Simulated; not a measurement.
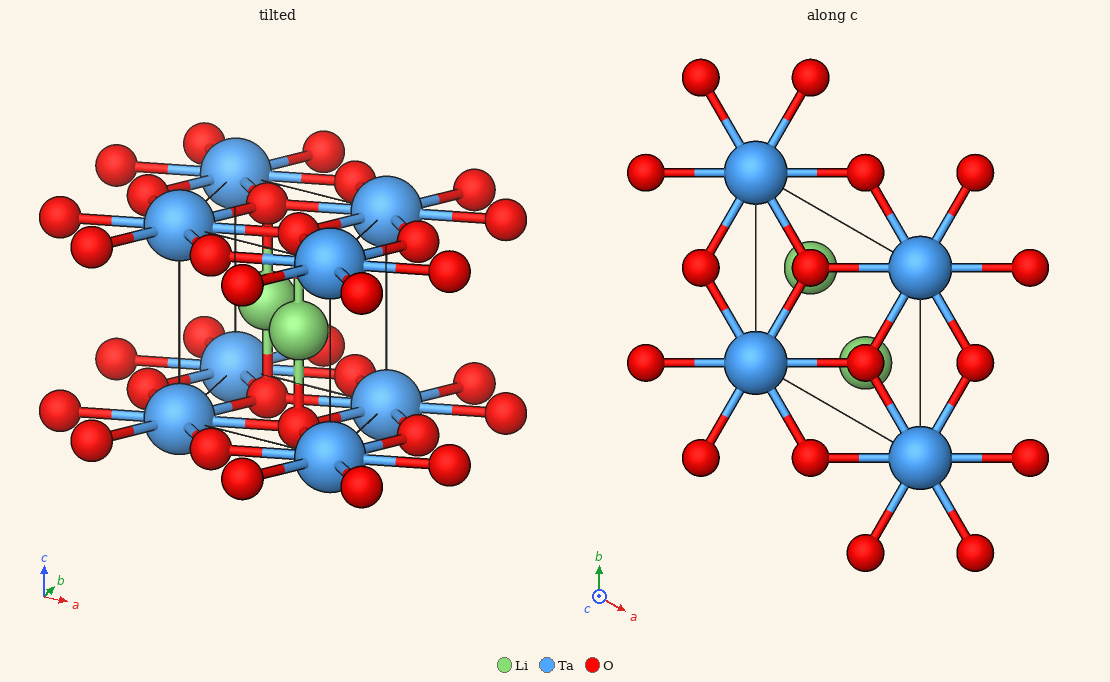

We look at a ball-and-stick model of the crystal slightly off an axis and along the c axis. Lines trace the edges of the conventional unit cell. Some atoms of the next cells are drawn as well. Cell: a = 3.92 Å, b = 3.92 Å, c = 3.66 Å, α = 90.00°, β = 90.00°, γ = 120.00°.

Its origin is a random cell made by a generator, so it need not be a real form of the compound. Earlier steps of the study may have refined or changed the cell and positions. A calculation with the program used it as input.

Characterise what is shown.

Answer. Formula: Li$_{2}$TaO$_{2}$. The symmetry is that of P6/mmm (No. 191), on a primitive hexagonal lattice. Cell content 2 Li, 1 Ta, 2 O; Z = 1. About every Li there are two O in a linear arrangement at about 1.8 Å. The coordination shell of Ta holds six O at about 2.3 Å. O is coordinated by three Ta and two Li in a distorted trigonal bipyramidal arrangement (about 2.3 Å to Ta, 1.8 Å to Li). Some metal-metal contacts may not be counted. With all bonds counted the structure is a three-dimensional framework. Leaving out the bonds to Li, what remains is TaO2 layers parallel to (001).

Theory: DFT PBE, scalar-relativistic, plane waves, PAW. Numerical settings: E_cut = 420 eV, k-grid 12×12×10, Gaussian smearing of 0.1 eV, no spin polarisation.

What is the band gap, if any?

Answer. No gap: in this calculation bands cross the Fermi level.

What are the atomic charges by Bader's partition?

Answer. Li +0.82 e; Ta +1.06 e; O -1.34 e.

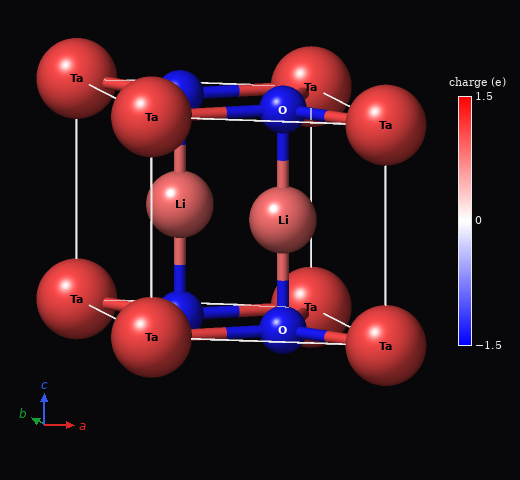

The atoms coloured by those charges. The run's cell of 5 atoms is drawn.

Is this the optimised geometry for these settings?

Answer. Yes. All forces vanish to within 0.01 eV/Å. The pressure is 0.0 GPa, close to zero.

The PBE single point behind this (5 atoms in its input) took 54 s (wall time) on one thread of Arm Neoverse V2, with a peak memory of 0.42 GiB. Launch command: `dft run input.yaml --threads 1 --pin off --max-ram 2560MiB --backend cpu --events-out ev --progress --plain --runs-dir out`. The host was shared, so the time is rough. The program was a development build.
